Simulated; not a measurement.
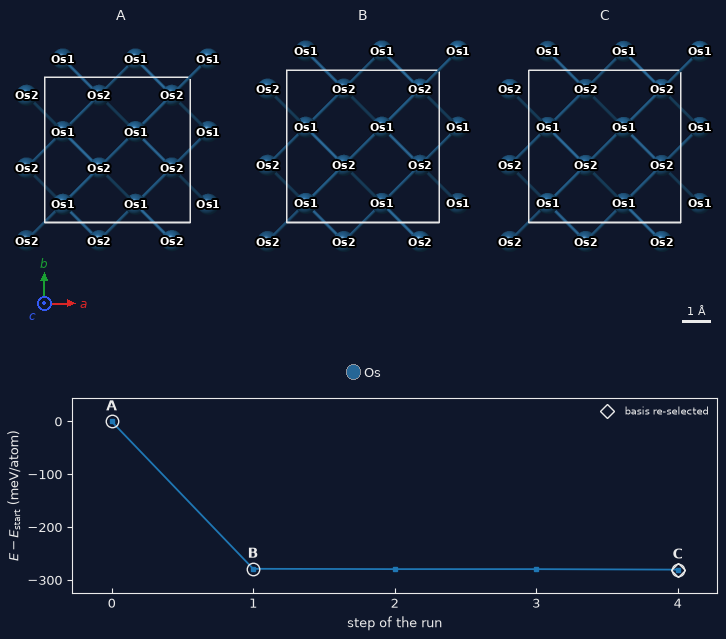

Frames of a relaxation of crystalline Os (a generated structure, set up in Fd-3m), marked on the history of the run. A ball-and-stick model of the conventional cell (4 times the calculation's cell), seen along the c axis. Lengths and directions refer to the drawn axes.

Phase: diamond.

Method: DFT, revPBE, plane waves (420 eV) with PAW, scalar-relativistic.

Input file:
```yaml
crystal:
  lattice:
    - [0.0, 2.6631674351, 2.6631674351]
    - [2.6631674351, 0.0, 2.6631674351]
    - [2.6631674351, 2.6631674351, 0.0]
  atoms:
    - { symbol: Os, position: [0.125, 0.125, 0.125] }
    - { symbol: Os, position: [0.875, 0.875, 0.875] }
hamiltonian:
  xc: revpbe
  pseudopotentials:
    kind: paw
    paw:
      Os: "pseudopotentials/Os.paw"
basis:
  ecutwfc: 420
  fft_grid_basis: typed
kpoints:
  mp_grid: { grid: [10, 10, 10], shift: [0, 0, 0] }
magnetization:
  spin_polarized: false
scf:
  occupations: { method: fermi_dirac, width: 0.1 }
relax:
  max_steps: 60
  f_tol: 0.01
  cell: {}
```

Question: Describe the path.

Answer: Over 3 accepted moves (4 points after the start) the energy falls by 280 meV per atom. All forces vanish by symmetry, so only the cell relaxes. Pressure: 36.90 GPa at the start and 0.03 GPa at the end. The SCF was repeated once at an unchanged geometry on a basis and grid sized afresh for the cell, which shifted the energy by 0.9 meV per atom at most. No atom moves by more than 0.005 Å relative to the cell. The drawn cell changes as follows: a = b = c 5.326 → 5.574 Å (+4.6 %); the volume changes by +14.6 %. Among the contacts that change: Os1–Os2 2.306 → 2.413 Å. The space group stays Fd-3m (No. 227). The run took roughly 7 core-seconds on a shared host. Energy changes below include the shifts from bases selected anew. From step 0 to 1: volume +15.3 %, energy −279 meV per atom. From step 1 to 4: volume −0.7 %, energy −1.6 meV per atom.

```csv
step,"E − E(0), meV/atom","pressure, GPa","volume, Å³/atom",note
0,0.00,36.90,18.888,
1,-278.60,-1.30,21.788,
2,-279.20,-0.28,21.675,
3,-279.23,0.00,21.644,
4,-280.15,0.03,21.644,"same geometry, new basis"
```
